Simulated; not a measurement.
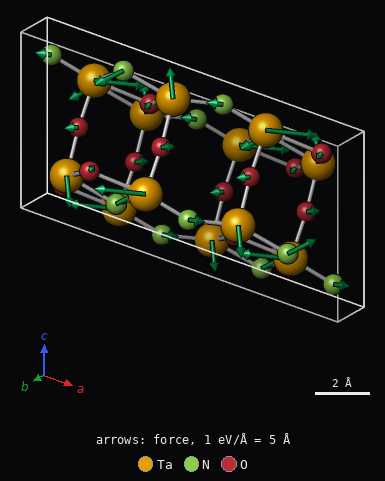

Starting geometry of solid TaNO (a generated structure, set up in C2/m) with the computed forces as green arrows. Style: ball-and-stick. Shown: the conventional cell (2 times the calculation's cell), from a free direction. Lengths and directions refer to the drawn axes.

Computed with DFT, PBE, plane-wave PAW, default files, scalar-relativistic. Settings: plane-wave cutoff 420 eV; k-point mesh 8 × 8 × 5; occupations fermi dirac; smearing width 0.02 eV; no spin polarisation; atoms relaxed in a fixed cell; force threshold 0.02 eV/Å; at most 60 steps.

**What follows when this structure is relaxed?**

It isn't relaxed: the largest force vector, on Ta atoms, is 0.40 eV/Å. The final displacements follow the starting forces only in part (cosine between the two patterns 0.36). After 5 accepted moves (6 points after the start) the energy has fallen by 28.0 meV per cell of the calculation. Largest force component: 0.39 eV/Å at the start, 0.015 eV/Å at the end. The line search rejected the trial step at point 5 of the run, counted from 0. The largest moves, 0.11 Å, are those of O atoms. By element the largest moves are O 0.11 Å, Ta 0.02 Å, N 0.02 Å. The lattice vectors keep their values. Some distances before and after: N–Ta 2.166 → 2.202 Å, N–Ta 2.166 → 2.130 Å, O–Ta 2.279 → 2.244 Å, Ta–Ta 3.169 → 3.141 Å. Bond angles that change, for instance: Ta–O–Ta 175.3° → 168.3°, N–Ta–O 175.6° → 179.5°, N–Ta–O 100.0° → 96.8°. The space group stays C2/m (No. 12).

Run time: the run behind this (12 atoms in its input) needed 44 s (wall time) on 4 threads of Intel Xeon 6975P-C (Granite Rapids), with a peak memory of 1.1 GiB. Launch command: `dft run input.yaml --threads 4 --pin off --max-ram 8192MiB --backend cpu --events-out ev --progress --plain --runs-dir out`. The host was shared, so the time is rough. The program was a development build.
